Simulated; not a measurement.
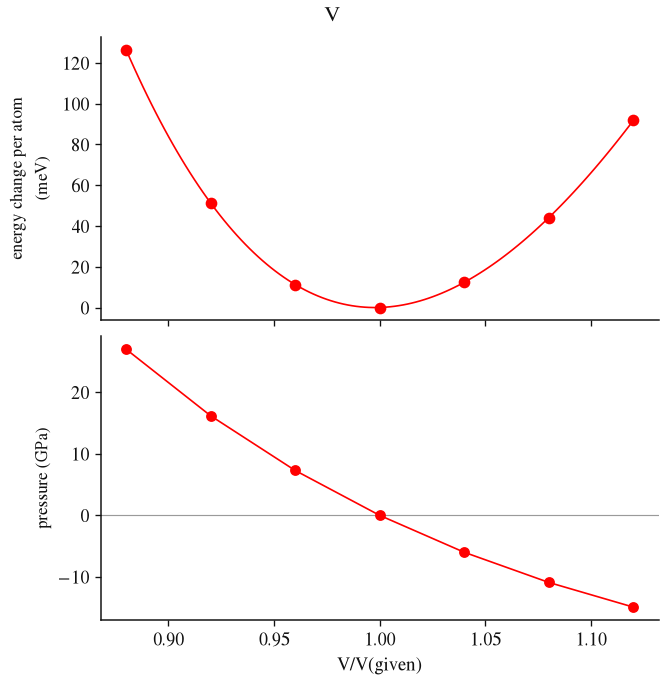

Computed with an electronic-structure code: plane-wave DFT, scalar-relativistic PAW made under PBE with cores redone for the functional, no dispersion; the given relaxed cell is scaled uniformly, energy at zero smearing counts from the unscaled cell, pressure at the given Fermi-Dirac smearing is positive in compression. Level: RPBE, no spin polarisation.

wave cutoff 420 eV; smearing width 0.1 eV; k mesh 23×23×23.

Cell as given: a = 2.722 Å, b = 2.722 Å, c = 2.722 Å, α = 60.00°, β = 60.00°, γ = 60.00°; 1 atom.

Energy change per atom and pressure against V/V(given) for V, space group Fm-3m (No. 225).

V(given) is 14.26 Å³/atom.

A third-order Birch–Murnaghan fit gives V0 = 14.23 Å³/atom, B0 = 167 GPa and B′ = 3.9. The energy change per atom is 126 meV at V/V(given) 0.88 and 92 meV at 1.12; the lowest computed point is at V/V(given) 1.00 (0 meV), in a single well. The pressure falls from 26.98 GPa at V/V(given) 0.88 to −14.94 GPa at 1.12, and changes sign near 1.00.

Time and hardware: 7 timed runs behind this (RPBE equation of state) took 1.9 to 2.6 s of wall time each (median 2 s), on 2 threads (processor not recorded). The program was a development build.
